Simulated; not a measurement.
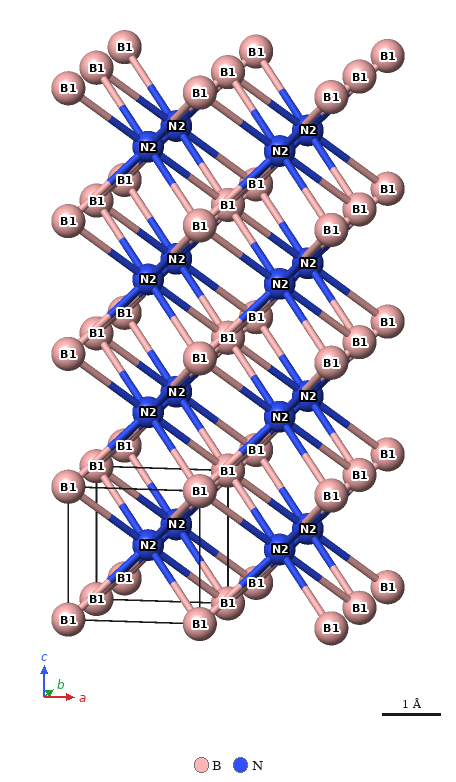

Fig. 1: The structure as given in the input (ball-and-stick view of the cell of the calculation, repeated 2 × 2 × 4, seen slightly off an axis; atoms are numbered from 1 in the order of the input). Near neighbours in the crystal (not all of them lie inside the picture): B has 8 N at 2.01 Å; N has 8 B at 2.01 Å.

**What a change does: single-point calculation on BN**

System: BN (2 atoms in the cell).
Method of the first run: DFT, PBE, norm-conserving pseudopotentials, the program's default files, scalar-relativistic, no spin polarisation.

Text and figures count atoms from 1; the logs count them from 0 in places.

**Input file, the first run**
```yaml
crystal:
  lattice:
    - [2.3203634545, 0.0, 0.0]
    - [0.0, 2.3203634545, 0.0]
    - [0.0, 0.0, 2.3203634545]
  atoms:
    - { symbol: B, position: [0.0, 0.0, 0.0] }
    - { symbol: "N", position: [0.5, 0.5, 0.5] }
kpoints:
  mp_grid: { grid: [14, 14, 14] }
scf:
  occupations: { method: fermi_dirac, width: 0.05 }
hamiltonian:
  xc: pbe
  pseudopotentials: { kind: nc }
output:
  forces: true
  stress: true
  eigenvalues: true
```

Command:
```bash
dft run input.yaml --threads 1 --pin off --max-ram 2048MiB --backend cpu --events-out ev --progress --plain --runs-dir out
```

Hardware: 1 thread of Arm Neoverse V1, 24 GiB of memory available, shared host.

**Output, shortened to warnings, some set-up lines, iterations and results (the first run)**
```
Basis set: ecut = 1240 eV, 1237 PW (Γ), exchange–correlation on 54×54×54 points (8 copies of the dense FFT grid, shifted against one another)
Symmetry: 48 space group operations
k-points: 120 of 2744
Initial density: superposition of atomic densities (chi_scale 0.1, normalization cell, long waves kept (reshape's long-wave potential 0.00 eV rms))
[...]
SCF iter   1: F=—  HF=-370.646591 eV  |F-HF|=—  |Δ(HF+E_count)|=         —  Δρ=7.50e-2  dr2=7.37e-1  ethr=3.10e-3  ⟨swp⟩=5.9  Hψ=7398  notcnv=0
SCF iter   2: F=—  HF=-370.624294 eV  |F-HF|=—  |Δ(HF+E_count)|=   2.23e-2  Δρ=7.26e-2  dr2=6.04e-1  ethr=3.10e-3  ⟨swp⟩=3.4  Hψ=2949  notcnv=0
SCF iter   3: F=—  HF=-370.499707 eV  |F-HF|=—  |Δ(HF+E_count)|=   1.25e-1  Δρ=1.13e-2  dr2=5.39e-3  ethr=3.10e-3  ⟨swp⟩=3.1  Hψ=1857  notcnv=0
SCF iter   4: F=—  HF=-370.502159 eV  |F-HF|=—  |Δ(HF+E_count)|=   2.45e-3  Δρ=1.27e-3  dr2=1.70e-4  ethr=6.74e-5  ⟨swp⟩=3.0  Hψ=2155  notcnv=0
SCF iter   5: F=—  HF=-370.502099 eV  |F-HF|=—  |Δ(HF+E_count)|=   6.01e-5  Δρ=4.15e-4  dr2=8.94e-6  ethr=2.12e-6  ⟨swp⟩=1.0  Hψ=971  notcnv=0
SCF iter   6: F=—  HF=-370.502101 eV  |F-HF|=—  |Δ(HF+E_count)|=   1.54e-6  Δρ=2.45e-5  dr2=4.49e-8  ethr=1.25e-9  ⟨swp⟩=5.1  Hψ=5896  notcnv=0
SCF iter   7: F=-370.502101 eV  HF=-370.502101 eV  |F-HF|=2.20e-10  |Δ(HF+E_count)|=   8.19e-9  Δρ=1.93e-6  dr2=8.63e-11  ethr=5.61e-10  ⟨swp⟩=2.3  Hψ=3388  notcnv=0
SCF 1 converged in 7 iterations: F = -370.502101 eV  dr2 = 8.63e-11
SCF converged after 7 iterations
Free energy (F): -370.502101 eV
Harris-Foulkes:  -370.502101 eV  (|F-HF|=2.20e-10)
Internal energy: -370.494986 eV  (E = F + TS)
E sigma→0 (E₀):  -370.498543 eV
Entropy (-TS):   -0.007114 eV (-3.557 meV/atom)
Fermi energy:    12.584132 eV
--- Per-component energies (eV) ---
  E_band       = 36.581161
  E_kinetic    = 238.171706
  E_local      = -138.063448  (includes V_loc(G=0)·N_el)
  E_nonlocal   = -4.229539
  E_hartree    = 34.997627
  E_xc         = -127.392323
  E_vxc        = -129.292773  (∫ρ·V_xc dr)
  E_ewald      = -373.979010
  E_smearing   = -0.007114  (= −TS)
  E_closure    = 0.000000  (closes the sum)
  Σ components = -370.502101   (vs F -370.502101, Δ=0.00e0)
--- Forces (eV/Å), atoms counted from 1 ---
  atom   1  B     -0.00000000     0.00000000    -0.00000000
  atom   2  N      0.00000000    -0.00000000    -0.00000000
  max |Σ_I F_I| component: 1.25e-29 eV/Å
--- Stress (GPa, compression-positive) ---
        0.062731       0.000000       0.000000
        0.000000       0.062731       0.000000
        0.000000       0.000000       0.062731
  P = ⅓ Tr σ = 0.0627 GPa (0.627 kbar)
```

For the second run the input was changed thus:
```diff
-  occupations: { method: fermi_dirac, width: 0.05 }
+  occupations: { method: cold, width: 0.005 }
+  initial_density: { chi_scale: 0.3 }
+basis:
+  ecutrho_ratio: 12
```

How does the second run compare with the first run?

The energy of the second run (smearing taken to zero) is 0.13 meV per atom lower, the joint effect of these numerical settings. The number of SCF iterations is the same.

**Output, shortened to warnings, some set-up lines, iterations and results (the second run)**
```
Basis set: ecut = 1240 eV, 1237 PW (Γ), exchange–correlation on 96×96×96 points (8 copies of the dense FFT grid, shifted against one another)
Symmetry: 48 space group operations
k-points: 120 of 2744
Initial density: superposition of atomic densities (chi_scale 0.3, normalization cell, long waves kept (reshape's long-wave potential 0.00 eV rms))
[...]
SCF iter   1: F=—  HF=-370.532368 eV  |F-HF|=—  |Δ(HF+E_count)|=         —  Δρ=4.66e-2  dr2=2.23e-1  ethr=3.10e-3  ⟨swp⟩=5.8  Hψ=7331  notcnv=0
SCF iter   2: F=—  HF=-370.530734 eV  |F-HF|=—  |Δ(HF+E_count)|=   1.63e-3  S|Δr|=    0.00e0  Δρ=4.03e-2  dr2=1.93e-1  ethr=2.79e-3  ⟨swp⟩=2.0  Hψ=2362  notcnv=0  defer=19
SCF iter   3: F=—  HF=-370.496360 eV  |F-HF|=—  |Δ(HF+E_count)|=   3.44e-2  S|Δr|=    0.00e0  Δρ=1.08e-2  dr2=4.98e-3  ethr=2.41e-3  ⟨swp⟩=2.2  Hψ=1421  notcnv=0  defer=20
SCF iter   4: F=—  HF=-370.498966 eV  |F-HF|=—  |Δ(HF+E_count)|=   2.61e-3  S|Δr|=    0.00e0  Δρ=2.38e-3  dr2=5.87e-4  ethr=6.22e-5  ⟨swp⟩=3.1  Hψ=2112  notcnv=0  defer=20
SCF iter   5: F=—  HF=-370.498838 eV  |F-HF|=—  |Δ(HF+E_count)|=   1.28e-4  S|Δr|=    0.00e0  Δρ=9.61e-4  dr2=9.49e-5  ethr=7.33e-6  ⟨swp⟩=2.0  Hψ=1262  notcnv=0  defer=20
SCF iter   6: F=—  HF=-370.498815 eV  |F-HF|=—  |Δ(HF+E_count)|=   2.26e-5  S|Δr|=    0.00e0  Δρ=4.79e-5  dr2=1.11e-7  ethr=1.19e-6  ⟨swp⟩=2.8  Hψ=1698  notcnv=0  defer=20
SCF iter   7: F=-370.498815 eV  HF=-370.498815 eV  |F-HF|=5.44e-8  |Δ(HF+E_count)|=   5.24e-8  S|Δr|=    0.00e0  Δρ=2.29e-5  dr2=6.98e-8  ethr=1.25e-9  ⟨swp⟩=5.9  Hψ=4481  …
SCF 1 converged in 7 iterations: F = -370.498815 eV  dr2 = 6.98e-8
SCF converged after 7 iterations
Stability not checked: this state was not tested for a lower state beside it, because cold or Methfessel-Paxton smearing, or corrected tetrahedra, fill the levels in a way that the test cannot read (fill_not_monotonic; see scf.lower_state_search)
Free energy (F): -370.498815 eV
Harris-Foulkes:  -370.498815 eV  (|F-HF|=5.44e-8)
Internal energy: -370.498801 eV  (E = F + TS)
E sigma→0 (E₀):  -370.498810 eV
Entropy (-TS):   -0.000015 eV (-0.007 meV/atom)
Fermi energy:    12.566188 eV
--- Per-component energies (eV) ---
  E_band       = 36.538686
  E_kinetic    = 238.095339
  E_local      = -137.998291  (includes V_loc(G=0)·N_el)
  E_nonlocal   = -4.188893
  E_hartree    = 34.953740
  E_xc         = -127.381685
  E_vxc        = -129.279453  (∫ρ·V_xc dr)
  E_ewald      = -373.979010
  E_smearing   = -0.000015  (= −TS)
  E_closure    = 0.000000  (closes the sum)
  Σ components = -370.498815   (vs F -370.498815, Δ=0.00e0)
--- Forces (eV/Å), atoms counted from 1 ---
  atom   1  B     -0.00000000     0.00000000     0.00000000
  atom   2  N      0.00000000    -0.00000000     0.00000000
  max |Σ_I F_I| component: 2.59e-29 eV/Å
--- Stress (GPa, compression-positive) ---
        0.027482       0.000000       0.000000
       -0.000000       0.027482       0.000000
        0.000000       0.000000       0.027482
  P = ⅓ Tr σ = 0.0275 GPa (0.275 kbar)
```

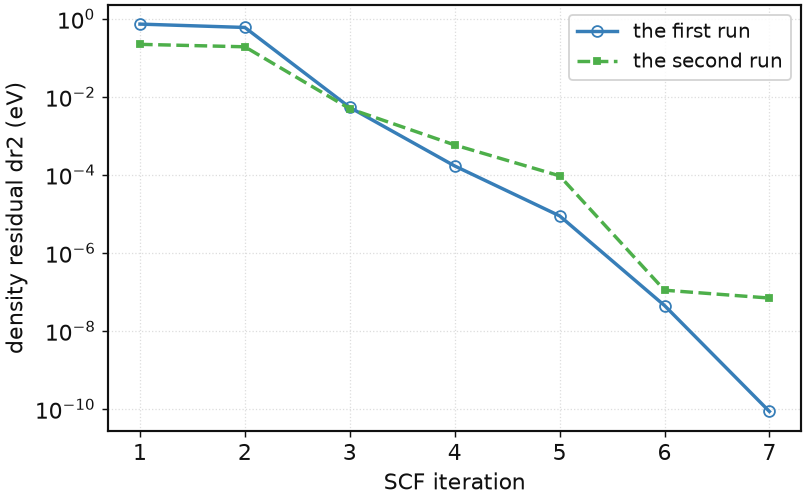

Fig. 2: Convergence of the two runs: density residual dr2 against the SCF iteration. The first run takes 7 iterations in all, and the second run takes 7.

**The two runs side by side**

| quantity | the first run | the second run |
| --- | --- | --- |
| outcome | converged | converged |
| free energy per atom (eV) | −185.2511 | −185.2494 |
| energy per atom, smearing taken to zero (eV) | −185.2493 | −185.2494 |
| pressure (GPa) | 0.06 | 0.03 |
| largest force (eV/Å) | 0.000 | 0.000 |
| SCF iterations | 7 | 7 |
| irreducible k-points | 120 | 120 |
| plane waves at Γ | 1237 | 1237 |
| wall time (shared host) | 3.7 s | 3.5 s |
